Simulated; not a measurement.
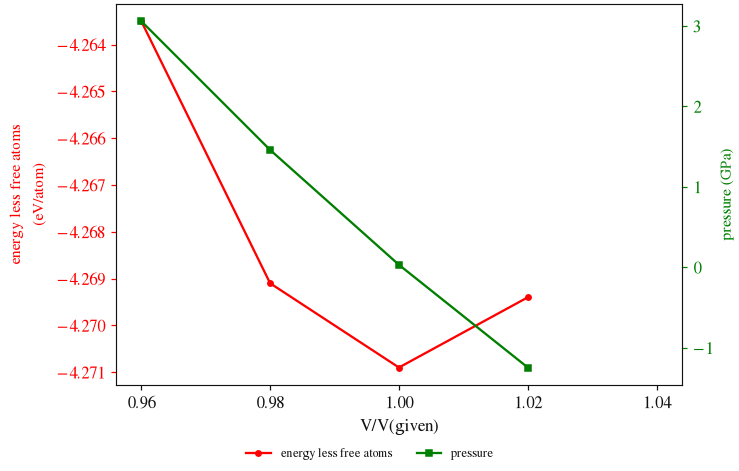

The plot gives the computed energy less free atoms and pressure against V/V(given) for Ge, space group Pm-3m (No. 221).

The given structure:
```xyz
1
Lattice="2.7121 0.0000 0.0000 0.0000 2.7121 0.0000 0.0000 0.0000 2.7121" Properties=species:S:1:pos:R:3 pbc="T T T"
Ge    0.0000    0.0000    0.0000
```

Calculation: periodic Kohn-Sham DFT of a crystal at fixed atoms, scaled to the stated factor times the given cell; pressure positive in compression, energy less spherical unpolarised free atoms. Level: PBE.

- method: all-electron LAPW
- relativity: scalar
- k mesh: 13×13×13
- occupations: Fermi–Dirac
- smearing width: 0.05 eV
- basis error target: 0.25 (meV/atom)
- nucleus: Gaussian

V(given) is 19.95 Å³/atom.

The point at V/V(given) 1.04 is left out of the plot. What does the calculation give there?

| V/V(given) | energy less free atoms (eV/atom) | pressure (GPa) |
| --- | --- | --- |
| 1.04 | −4.2648 | −2.390 |

Timing: 5 timed runs behind this took 6.3 to 9.1 s of wall time each (median 6.8 s), on one thread (processor not recorded). The program was a development build.
